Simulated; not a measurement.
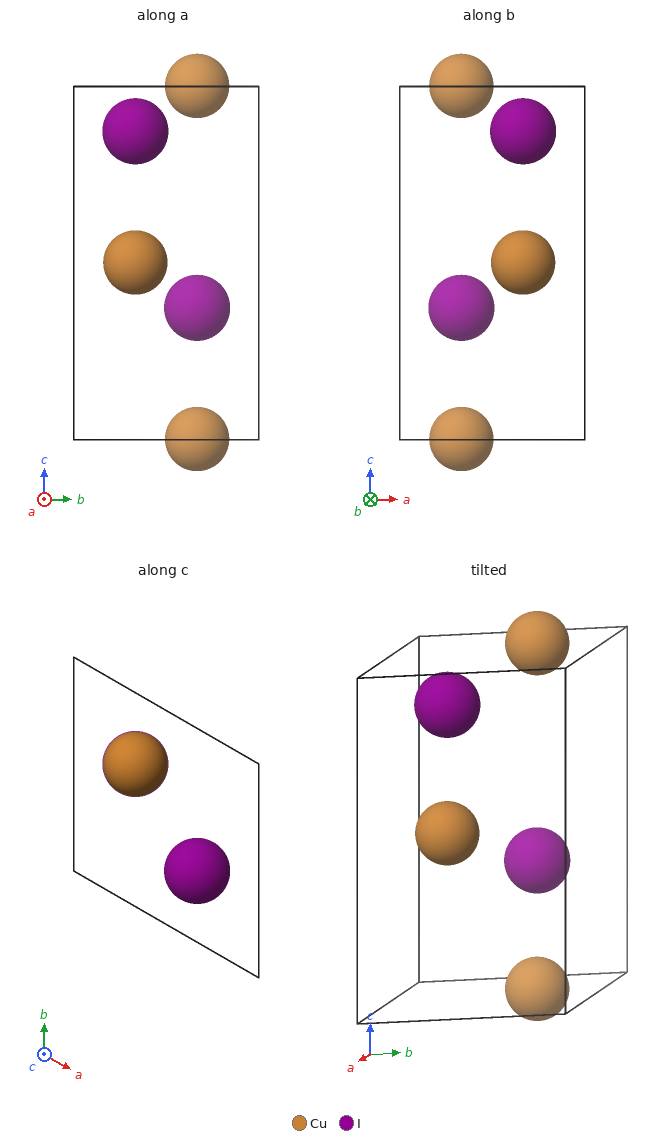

Structure drawing (spheres-only), viewed along the a axis, along the b axis, along the c axis and slightly off an axis. The wireframe shows the conventional unit cell.

Lattice parameters: a = 4.2129 Å, b = 4.2129 Å, c = 6.9565 Å, α = 90.000°, β = 90.000°, γ = 120.000°.

**Transcribe the picture into a CIF in P1 with every atom of the cell, with free fractional coordinates to two decimals.**

```cif
data_structure
_symmetry_space_group_name_H-M 'P 1'
_symmetry_Int_Tables_number 1
_cell_length_a 4.2129
_cell_length_b 4.2129
_cell_length_c 6.9565
_cell_angle_alpha 90.000
_cell_angle_beta 90.000
_cell_angle_gamma 120.000
_cell_volume 106.93
loop_
_atom_site_label
_atom_site_type_symbol
_atom_site_fract_x
_atom_site_fract_y
_atom_site_fract_z
_atom_site_occupancy
Cu1 Cu 0.3333 0.6667 0.00 1
Cu2 Cu 0.6667 0.3333 0.50 1
I1 I 0.3333 0.6667 0.37 1
I2 I 0.6667 0.3333 0.87 1
```

Origin of the cell: a structure type filled with these elements by a generator (whether the compound takes this form wasn't checked). The structure drawn was relaxed with DFT, r2SCAN+rVV10, plane waves, PAW.

Cost: the r2SCAN+rVV10 relaxation behind this (4 atoms in its input) took 99 s of wall time on 2 threads of Arm Neoverse N1, with a peak memory of 0.72 GiB. Command: `dft run input.yaml --threads 2 --pin off --max-ram 2211MiB --backend cpu --events-out ev --progress --plain --runs-dir out`. The host was shared with other jobs. The program was a development build.
